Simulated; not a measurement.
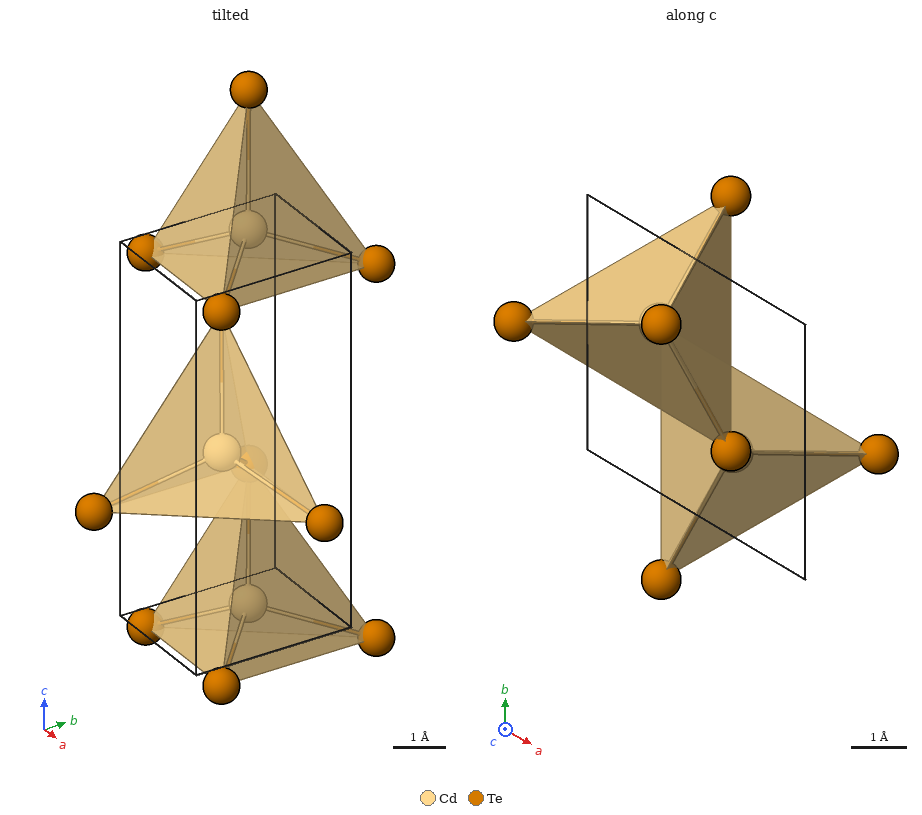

Shown here is a polyhedral view of the crystal, taken slightly off an axis and along the c axis. The box is the unit cell; atoms on or close to its faces, edges and corners are drawn wherever they repeat. Some atoms of the next cells are drawn as well.

CdTe, a = 4.63 Å, b = 4.67 Å, c = 7.60 Å, α = 90.00°, β = 90.00°, γ = 120.86°.

Electronic-structure method: unnamed code, DFT, PBE, plane waves, PAW. Parameters: E_cut = 420 eV, k-points on a 6×6×4 grid, Fermi-Dirac smearing of 0.02 eV, no spin polarisation.

### Does it come out as a metal, or with a gap?

A semiconductor at this level, with a gap of 0.66 eV, direct.

### State the hydrostatic pressure.

The computed pressure is 1.0 GPa (compressed: it would expand).

The structure was taken from a structure type filled with these elements by a generator (whether the compound takes this form wasn't checked). The cell was then strained or its atoms displaced on purpose. An electronic-structure calculation with the program was run on it.

The PBE single point behind this (4 atoms in its input) took 22 s on 2 threads (processor not recorded). The program was a development build.
